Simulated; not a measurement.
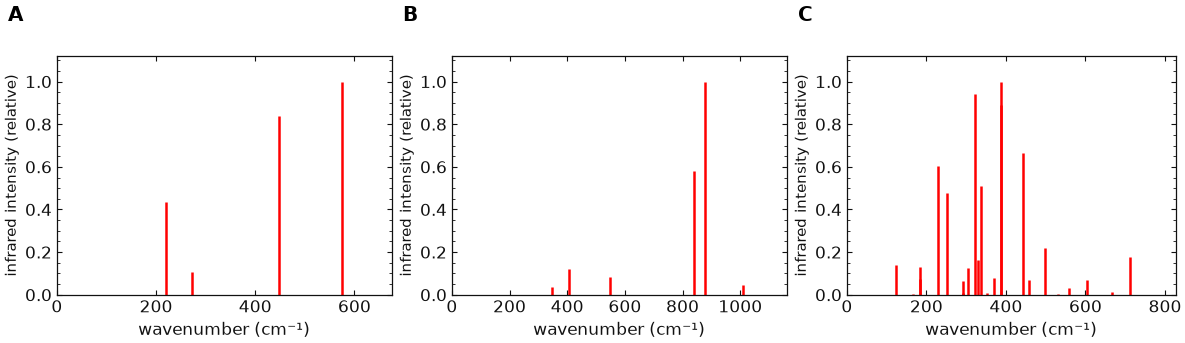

Each panel shows the infrared spectrum of the zone-centre phonons for one of these solids: Si₃N₄, P6_3/m (No. 176), 10.5 Å³/atom; SnO₂, P4_2/mnm (No. 136), 12.2 Å³/atom; ZrO₂, Pca2_1 (No. 29), 11.2 Å³/atom.

How it was computed, with an electronic-structure code: perturbation theory at the zone centre of a relaxed insulator, optical modes (intensities summed over a level), dielectric tensors and Born charges, a negative frequency is imaginary, spin-unpolarised plane waves. Level: PBEsol.

Which panel belongs to which solid?

A is SnO₂ (strongest line at 575.7, highest clear line at 575.7 cm⁻¹); B is Si₃N₄ (strongest line at 879.0, highest clear line at 879.0 cm⁻¹); C is ZrO₂ (strongest line at 388.6, highest clear line at 711.1 cm⁻¹).

For Si₃N₄, limits of the calculation: empty bands loosely converged; field response not settled on the k mesh; reference bands not vouched for.

For SnO₂, limits of the calculation: empty bands loosely converged; field response not settled on the k mesh; reference bands not vouched for.

For ZrO₂, limits of the calculation: empty bands loosely converged; reference bands not vouched for.

Timing: 3 timed runs behind this (PBEsol phonon) took 42 s to 2.8 min of wall time each, on one NVIDIA H100 GPU, with 2 threads of AMD EPYC 7R13 (Zen 3). The hosts were shared, and the program was a development build.
